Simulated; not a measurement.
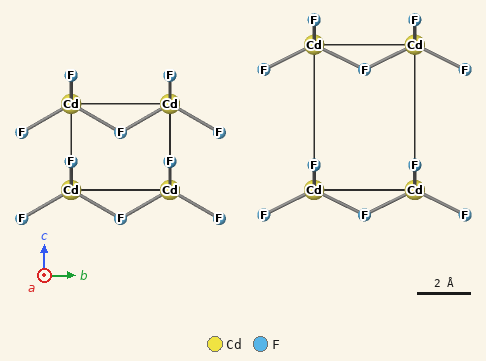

Two geometries of crystalline CdF$_{2}$ (a generated structure, set up in P-4m2), drawn at one scale. One is the start of a relaxation, the other its converged end. The picture is a ball-and-stick view of the cell of the calculation, seen along the a axis.

All numbers below come from DFT PBE, scalar-relativistic, plane waves, PAW. Set-up: plane-wave cutoff 420 eV; k-point mesh 6 × 6 × 4; occupations gaussian; smearing width 0.02 eV; no spin polarisation; cell and atoms relaxed; force threshold 0.01 eV/Å; at most 80 steps.

Which geometry has the lower energy?

The left one is the relaxed one. Over 18 accepted moves (22 points after the start) the energy falls by 0.148 eV per cell of the calculation. The largest force component goes from 0.019 to 0.0019 eV/Å. Pressure: −0.14 GPa at the start and −0.02 GPa at the end. The line search rejected the trial step at point 14 of the run, counted from 0. The SCF was repeated 3 times at an unchanged geometry on a basis and grid sized afresh for the cell, which shifted the energy by 11.8 meV per cell of the calculation at most. The largest moves relative to the cell, 0.53 Å, are those of F atoms. Cd stays in place. The drawn cell changes as follows: a = b 3.852 → 3.781 Å (−1.9 %), c 5.560 → 3.296 Å (−40.7 %); the volume changes by −42.9 %. Near-neighbour distances that change, for instance: Cd–F 2.149 → 2.183 Å. Among the angles between lasting bonds that change: F–Cd–F 127.4° → 120.0°, Cd–F–Cd 127.4° → 120.0°, F–Cd–F 101.3° → 104.5°. The space group stays P-4m2 (No. 115).

Limits of the set-up: without a dispersion correction the spacing of layers or molecules that only dispersion holds together is unreliable.

The PBE cell relaxation behind this (3 atoms in its input) needed 3.4 min of wall time on one thread of Arm Neoverse N1, with a peak memory of 0.36 GiB. Launch command: `dft run input.yaml --threads 1 --pin off --max-ram 2560MiB --backend cpu --events-out ev --progress --plain --runs-dir out`. The host was shared, and the program was a development build.
